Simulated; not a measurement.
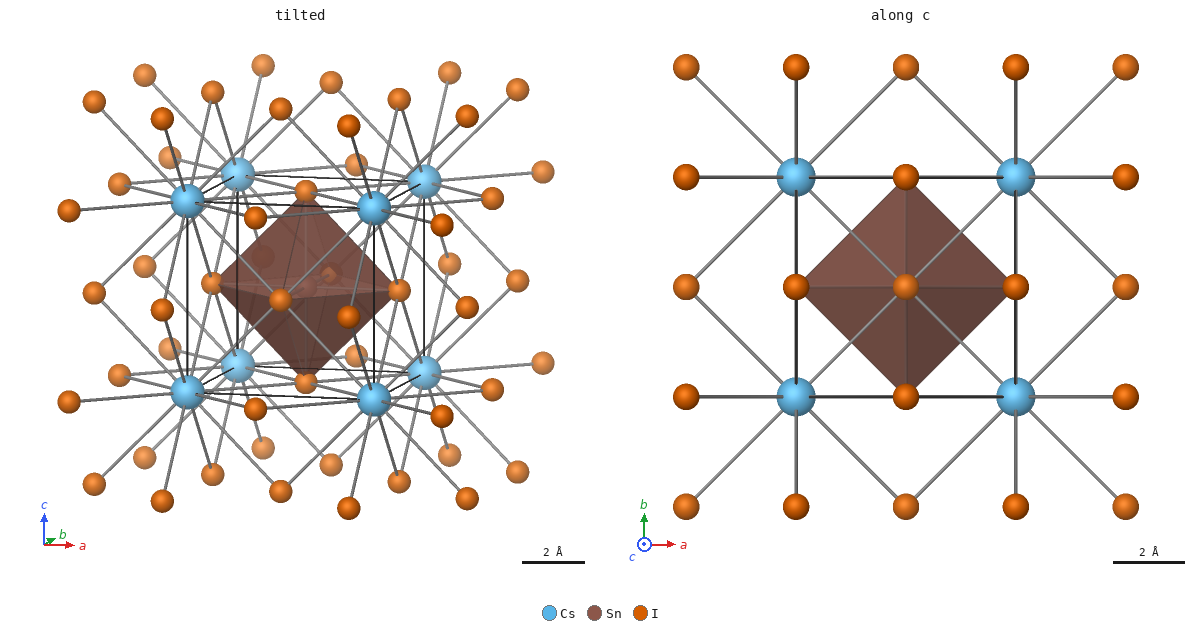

This polyhedral model is shown slightly off an axis and along the c axis. The conventional unit cell is drawn as a box. Some atoms of the next cells are drawn as well.

CsSnI3, cubic perovskite, space group Pm-3m (No. 221), a = 6.241 Å, b = 6.241 Å, c = 6.241 Å, α = 90.00°, β = 90.00°, γ = 90.00°. The structure comes from a structure type filled with these elements by a generator (whether the compound takes this form wasn't checked). Earlier steps of the study may have refined or changed the cell and positions. It was the input of a calculation with the program.

This one geometry was computed with an electronic-structure code (DFT, plane waves, PAW) at three levels of theory: PBE, r2SCAN and HSE06. It was relaxed beforehand with r2SCAN.

> How does the band gap change with the level of theory?

PBE: a gap of 0.38 eV, direct; r2SCAN: a gap of 0.50 eV, direct; HSE06: a gap of 0.85 eV, direct.

> Collect the results in a table.

| level | cutoff (eV) | k-mesh of the run's cell | gap (eV) | pressure (GPa) |
| --- | --- | --- | --- | --- |
| PBE | 420 | 4×4×4 | 0.38 | 0.5 |
| r2SCAN | 500 | 4×4×4 | 0.50 | 0.0 |
| HSE06 | 420 | 2×2×2 | 0.85 | 1.4 |

Gaps are taken on the k-mesh, the band path or extra points of each run.

Wall-clock times with 5 atoms in the input: PBE single point, 4.4 s; r2SCAN single point, 9.9 s; HSE06 single point, 49 s. They ran on 2 threads (processor not recorded). Launch command: `dft run input.yaml --threads 2 --pin off --max-ram 2211MiB --backend cpu --events-out ev --progress --plain --runs-dir out`. Each time covers all that its run computed. The program was a development build.
